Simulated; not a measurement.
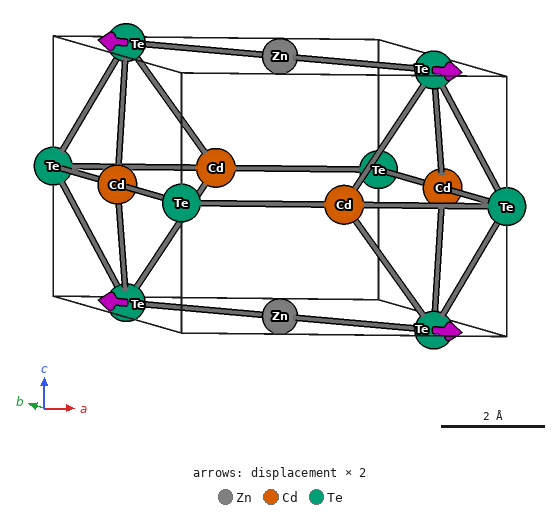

A relaxation of solid ZnCd2Te3 (built on the CeAl2Cu3-65 type type). The starting structure is drawn; purple arrows show the displacements (the part carried along by the change of the cell is left out), magnified 2 times.

Style: ball-and-stick. Shown: the cell of the calculation, from a free direction.

These are results of DFT, PBEsol, plane waves, PAW, not measurements.

Input
```yaml
crystal:
  lattice:
    - [3.25958591, -5.45124274, 0.0]
    - [3.25958591, 5.45124274, 0.0]
    - [0.0, 0.0, 5.09678932]
  atoms:
    - { symbol: Zn, position: [0.5, 0.5, 0.0] }
    - { symbol: Cd, position: [0.0, 0.5, 0.5] }
    - { symbol: Cd, position: [0.5, 0.0, 0.5] }
    - { symbol: Te, position: [0.16106691, 0.83893309, 0.0] }
    - { symbol: Te, position: [0.83893309, 0.16106691, 0.0] }
    - { symbol: Te, position: [0.0, 0.0, 0.5] }
kpoints:
  mp_grid: { grid: [4, 4, 4] }
hamiltonian:
  xc: pbesol
scf:
  occupations: { method: fermi_dirac, width: 0.03 }
relax:
  f_tol: 0.01
  cell: {}
  max_steps: 120
```

Launched with:
```bash
dft run input.yaml --threads 2 --pin off --max-ram 2211MiB --backend cpu --events-out ev --progress --plain --runs-dir out
```

What happened in the run?

Answer. The energy falls by 146 meV per atom in 25 accepted moves (29 points after the start). Largest force component: 0.36 eV/Å at the start, 0.0032 eV/Å at the end. Pressure: −1.08 GPa at the start and 0.00 GPa at the end. The line search rejected the trial step at point 16 of the run, counted from 0. At 3 points the geometry stayed and the basis and grid were re-selected for the new cell (energy shift of 3.7 meV per atom at most each time). The largest moves relative to the cell, 0.35 Å, are those of Te4 and Te5. Te5 goes along [1 −1 0]. Cd and Zn stay in place. Cell: a = b 6.351 → 8.696 Å (+36.9 %), c 5.097 → 4.020 Å (−21.1 %), γ 118.2° → 142.6°. Volume +2.0 %. Near-neighbour distances that change, for instance: Zn1–Te4 3.695 → 5.934 Å, Cd2–Te6 3.176 → 4.348 Å, Te4–Te5 3.512 → 4.605 Å, Zn1–Te6 4.138 → 3.439 Å. Among the angles between lasting bonds that change: Cd2–Te4–Cd3 144.5° → 106.8°, Cd2–Te4–Te6 60.8° → 90.9°, Te6–Te4–Te6 110.9° → 82.2°. The space group stays Cmmm (No. 65). Cost: 2.9 min on 2 threads of Arm Neoverse V2, on a shared host, peak memory 0.58 GiB.
